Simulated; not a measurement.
System: CoGe.

```cif
data_structure
_symmetry_space_group_name_H-M 'P 1'
_symmetry_Int_Tables_number 1
_cell_length_a 2.7912
_cell_length_b 2.7912
_cell_length_c 10.9105
_cell_angle_alpha 90.000
_cell_angle_beta 90.000
_cell_angle_gamma 120.000
_cell_volume 73.61
loop_
_atom_site_label
_atom_site_type_symbol
_atom_site_fract_x
_atom_site_fract_y
_atom_site_fract_z
_atom_site_occupancy
Co1 Co 0.00000 0.00000 0.00000 1
Co2 Co 0.66667 0.33333 0.33333 1
Co3 Co 0.33333 0.66667 0.66667 1
Ge1 Ge 0.33333 0.66667 0.16667 1
Ge2 Ge 0.00000 0.00000 0.50000 1
Ge3 Ge 0.66667 0.33333 0.83333 1
```

Space group R-3m; started from the CuPt (L1_1) prototype, which need not be the ambient phase; spin-polarised.

These are results of DFT PBEsol, scalar-relativistic, plane waves, PAW, not measurements.

> What will maps of the electron localisation function show?

Co–Ge (2.43 Å): the ELF is about 0.40 at the midpoint.

> Metal or insulator at this level of theory?

It has no gap at the Fermi level in this calculation.

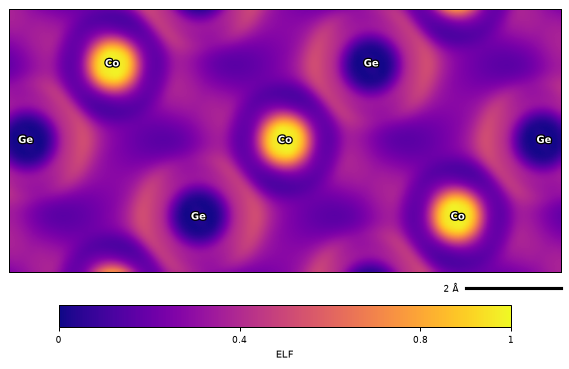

Computed electron localisation function on the (110) plane of the conventional cell. 

Core electrons are frozen (PAW), and the valence fields are smoothed inside the atomic spheres.

A run of the PBEsol single point behind this (2 atoms in its input) needed 34 s of wall time on one thread of Intel Xeon 6975P-C (Granite Rapids), with a peak memory of 0.7 GiB. Command: `dft run input.yaml --threads 1 --pin off --max-ram 2560MiB --backend cpu --events-out ev --progress --plain --runs-dir out`. The host was shared, so the time is rough. The program was a development build.
